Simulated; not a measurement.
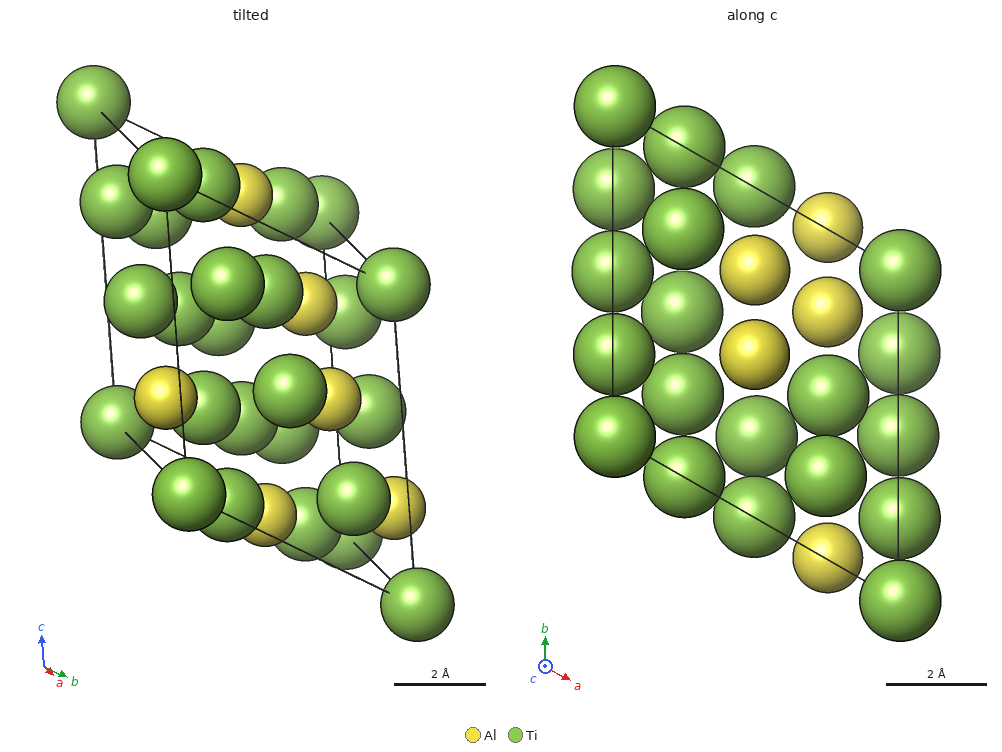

The structure above is drawn in spheres-only style and viewed slightly off an axis and along the c axis. The simulation cell is drawn as a box.

The run was set up as follows:
```yaml
crystal:
  lattice:
    - [-4.044401, 4.045856, -4.033503]
    - [4.031886, 4.102312, 4.102584]
    - [4.113206, -4.114822, -4.1715]
  atoms:
    - { symbol: Al, position: [0.4975281846, 0.7497812437, 0.7450027121] }
    - { symbol: Al, position: [0.7527893589, 0.0055540058, 0.2524488878] }
    - { symbol: Al, position: [0.7522501615, 0.7497581754, 0.5042398717] }
    - { symbol: Al, position: [0.496979222, 0.4939763722, 0.9967598208] }
    - { symbol: Ti, position: [0.2505249289, 0.0010048959, 0.7502126469] }
    - { symbol: Ti, position: [0.0043999492, 0.2501704092, 0.7494027542] }
    - { symbol: Ti, position: [0.4951022875, 0.002174132, 0.4949449263] }
    - { symbol: Ti, position: [0.7546542062, 0.4973485696, 0.7542677547] }
    - { symbol: Ti, position: [0.2453730469, 0.2493458654, 0.4998187965] }
    - { symbol: Ti, position: [0.9992441327, 0.4985281983, 0.4990189195] }
    - { symbol: Ti, position: [0.5039881544, 0.2493454464, 0.248997203] }
    - { symbol: Ti, position: [0.0071610542, 0.0022097703, 0.0066419196] }
    - { symbol: Ti, position: [0.2426353087, 0.4973411473, 0.2426060214] }
    - { symbol: Ti, position: [0.0035999882, 0.7497913448, 0.2497600502] }
    - { symbol: Ti, position: [0.7458097275, 0.2502135148, 0.0002301607] }
    - { symbol: Ti, position: [0.2461549354, 0.7497284877, 0.9994763595] }
basis:
  ecutwfc: 420
kpoints:
  mp_grid: { grid: [6, 6, 6] }
hamiltonian:
  xc: pbe
scf:
  occupations: { method: gaussian, width: 0.1 }
  n_extra_bands: 8
output:
  forces: true
  stress: true
  eigenvalues: true
  populations: true
  dos:
    method: { smearing: { sigma: 0.1, scheme: gaussian } }
    projected: true
    de: 0.02
```
Run as:
```sh
dft run input.yaml --threads 4 --pin off --max-ram 9216MiB --backend cpu --events-out ev --progress --plain --runs-dir out
```

The calculation used DFT PBE, scalar-relativistic, plane waves, PAW, with a cutoff energy of 420 eV, Brillouin-zone sampling on a 6×6×6 mesh, Gaussian smearing of 0.1 eV, no spin polarisation.

> What is the band gap, if any?

No gap: in this calculation bands cross the Fermi level.

> State the hydrostatic pressure.

The computed pressure is 0.0 GPa, close to zero.

Source of the structure: a structure type filled with these elements by a generator (whether the compound takes this form wasn't checked). Earlier steps of the study, as a rule a relaxation of our own, may have changed the cell and positions, so they can lie some per cent off the listed ones. It went into a calculation with the program.

The PBE single point behind this (16 atoms in its input) needed 2.1 min of wall time on 4 threads of Arm Neoverse V1, with a peak memory of 2 GiB. The host was shared with other jobs. The program was a development build.
